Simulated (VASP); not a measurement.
## ZnS: a failed or faulty run and its cure

System: ZnS (2 atoms in the cell).
Method of the first run: DFT, plane waves, PAW, settings varied from a PBE run (VASP 6.6.1).

The structure was built on a prototype by a generator. The geometry comes from this level: r2SCAN (a point of a series of strains). 

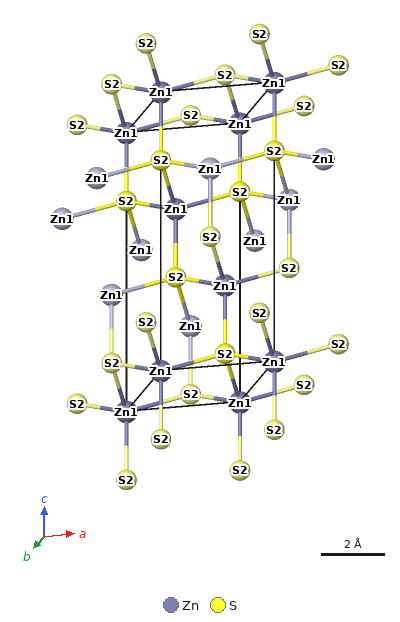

**Figure 1.** The structure (ball-and-stick view of the cell 3 times as large as that of the calculation, set on its symmetry axes, seen at an oblique angle; neighbours outside the cell are drawn fainter; atoms are numbered from 1 in the order of the input). Near neighbours in the crystal (not all of them lie inside the picture): Zn has 4 S at 2.30 to 2.32 Å; S has 4 Zn at 2.30 to 2.32 Å.

### INCAR, the first run
```
ENCUT = 520.000000
SIGMA = 0.020000
EDIFF = 1.00e-07
GGA = PE
PREC = Accurate
IBRION = -1
ISIF = 2
ISMEAR = -1
NBANDS = 16
NSW = 0
LASPH = .TRUE.
LCHARG = .FALSE.
LWAVE = .FALSE.
LREAL = .FALSE.
NELM = 53
ISPIN = 2
MAGMOM = 1.0
```

### KPOINTS, the first run
```
KPOINTS created by Atomic Simulation Environment
0
Gamma
8 8 8
0 0 0
```

### POSCAR, the first run
```
Zn S
 1.0000000000000000
     0.0893056153000000    2.7025688719000001    2.7025688719000001
     2.7025688719000001    0.0893056153000000    2.7025688719000001
     2.7025688719000001    2.7025688719000001    0.0893056153000000
 Zn  S
   1   1
Cartesian
  0.0173784901519031  0.0173784901519031  0.0173784901519031
  1.3562323496230970  1.3562323496230970  1.3562323496230970
```

Command:
```bash
mpirun -np 1 vasp_std
```

Hardware: 1 CPU thread, shared host.

### OSZICAR and lines of OUTCAR (the first run)
```
[... from OUTCAR:]
                |
|     spin-polarized calculations (ISPIN=2), MAGMOM has to be a list of       |
|     NIONS values. NIONS=2 in your calculation.                              |
|                                                                             |
|       ---->  I REFUSE TO CONTINUE WITH THIS SICK JOB ... BYE!!! <----       |
|                                                                             |
 -----------------------------------------------------------------------------

1
```

What went wrong, and how is the input to be mended?

Answer. Some settings of this run were drawn to be unusual or wrong (NELM = 53; ISPIN = 2; MAGMOM = 1.0). The program refused the input: “ERROR: You have set 1 value(s) for MAGMOM; however for spin-polarized calculations (ISPIN=2), MAGMOM has to be a list of NIONS values. NIONS=2 in your calculation. ----> I REFUSE TO CONTINUE WITH THIS SICK JOB ... BYE!!! <----”

A run of the same system that converges differs from this input as follows (lines with − go, lines with + come):
```diff
+NELM = 120
-NELM = 53
-ISPIN = 2
-MAGMOM = 1.0
```

### OSZICAR and lines of OUTCAR (the second run)
```
N       E                     dE             d eps       ncg     rms          rms(c)
DAV:   1     0.893893684787E+02    0.89389E+02   -0.89985E+03  2088   0.138E+03
DAV:   2    -0.150430514366E+01   -0.90894E+02   -0.85149E+02  2344   0.261E+02
DAV:   3    -0.715911128804E+01   -0.56548E+01   -0.56318E+01  2648   0.637E+01
DAV:   4    -0.721725865369E+01   -0.58147E-01   -0.58135E-01  2424   0.669E+00
DAV:   5    -0.721791548044E+01   -0.65683E-03   -0.65681E-03  2704   0.691E-01    0.756E+00
DAV:   6    -0.680527135588E+01    0.41264E+00   -0.74491E-01  3112   0.310E+01    0.584E+00
DAV:   7    -0.678231868230E+01    0.22953E-01   -0.27038E-01  2608   0.483E+00    0.291E+00
DAV:   8    -0.678151094037E+01    0.80774E-03   -0.58749E-03  2664   0.109E+00    0.757E-01
DAV:   9    -0.678166027082E+01   -0.14933E-03   -0.14218E-03  2584   0.293E-01    0.894E-02
DAV:  10    -0.678180073545E+01   -0.14046E-03   -0.18591E-04  2632   0.994E-02    0.359E-02
DAV:  11    -0.678181091219E+01   -0.10177E-04   -0.34650E-05  2456   0.466E-02    0.822E-03
DAV:  12    -0.678181176204E+01   -0.84984E-06   -0.34232E-06  2712   0.145E-02    0.304E-03
DAV:  13    -0.678181186402E+01   -0.10199E-06   -0.25200E-07  2608   0.582E-03    0.154E-03
DAV:  14    -0.678181185501E+01    0.90174E-08   -0.19540E-08  1888   0.271E-03
   1 F= -.67818119E+01 E0= -.67818119E+01  d E =-.182956E-10
       N       E                     dE             ncg
DAV:   1     0.243042359211E+04   -0.33422E+04      200
DAV:   2     0.191897955383E+04   -0.51144E+03      224
DAV:   3     0.188975505301E+04   -0.29225E+02      256
DAV:   4     0.188949255731E+04   -0.26250E+00      216
DAV:   5     0.188948977286E+04   -0.27845E-02      264
DAV:   6     0.188948972714E+04   -0.45720E-04      224
DAV:   7     0.188948972625E+04   -0.89138E-06      264
DAV:   8     0.188948972623E+04   -0.16185E-07      184
[... from OUTCAR:]
   NELECT =      18.0000    total number of electrons
 E-fermi :   3.0721
  free  energy   TOTEN  =        -6.7818118550 eV
  energy  without entropy=       -6.7818118550  energy(sigma->0) =       -6.78181185
```

### The two runs side by side

| quantity | the first run | the second run |
| --- | --- | --- |
| outcome | refused | converged |
| free energy per atom (eV) | – | −3.3909 |
| gap on the mesh (eV) | – | 2.17 |
| pressure (GPa) | – | 5.99 |
| volume per atom (Å³) | – | 18.76 |
| largest force (eV/Å) | – | 0.017 |
| SCF iterations | – | 14 |
| irreducible k-points | – | 65 |

Notes on the second run: The cell is under a pressure of 6.0 GPa at this level, so it is not at its equilibrium volume.
